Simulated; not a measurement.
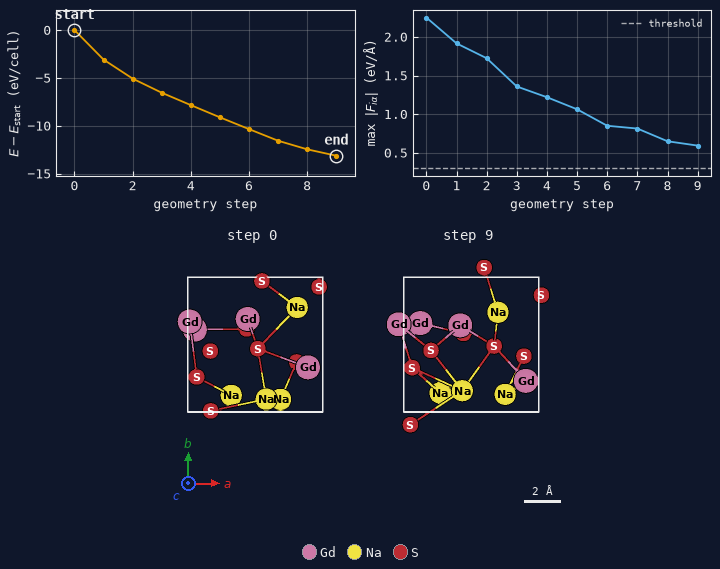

First and last geometry of a relaxation of an amorphous cell of composition NaGdS₂ (coarse preliminary run), with the history of the run. Style: ball-and-stick. Shown: the cell of the calculation, along the c axis.

Theory: DFT PBEsol, scalar-relativistic, plane waves, PAW. Set-up: plane-wave cutoff 420 eV; k-point mesh 1 × 1 × 1; occupations gaussian; smearing width 0.1 eV; collinear spin; atoms relaxed in a fixed cell; force threshold 0.3 eV/Å; at most 10 steps.

Question: Read the history and describe the run.

Answer: The relaxation stopped without meeting its thresholds, so the last structure isn't shown to be converged. It used up its limit of 10 steps. The atom that moves furthest is an S atom (1.31 Å along [−2 −2 −1]). Largest moves by element: S 1.31 Å, Na 1.22 Å, Gd 0.80 Å. The cell stays as it was. Near-neighbour distances that change, for instance: Gd–S 4.266 → 2.606 Å, Na–S 4.403 → 2.951 Å, Gd–S 4.334 → 3.073 Å, Gd–S 3.995 → 2.754 Å. New near contacts form, among them: Gd–S (3.39 → 2.77 Å), Gd–S (3.62 → 2.71 Å), Gd–S (4.00 → 2.75 Å), Gd–S (4.02 → 2.89 Å). Bond angles that change, for instance: S–Gd–S 137.5° → 91.8°, Na–S–Na 162.2° → 117.9°, Gd–S–Na 131.8° → 88.5°. The energy falls by 13.127 eV per cell of the calculation in 9 geometry steps. Largest force component: 2.3 eV/Å at the start, 0.59 eV/Å at the end.

Limits of the set-up: the periodic images lie only 7.6 Å apart, so the values are limited by the cell's size.

The PBEsol relaxation behind this (16 atoms in its input) lasted 26 s of wall time on 8 threads of Arm Neoverse V1, with a peak memory of 0.7 GiB. Command: `dft run input.yaml --threads 8 --pin off --max-ram 14336MiB --backend cpu --events-out ev --progress --plain --runs-dir out`. The host was shared, and the program was a development build.
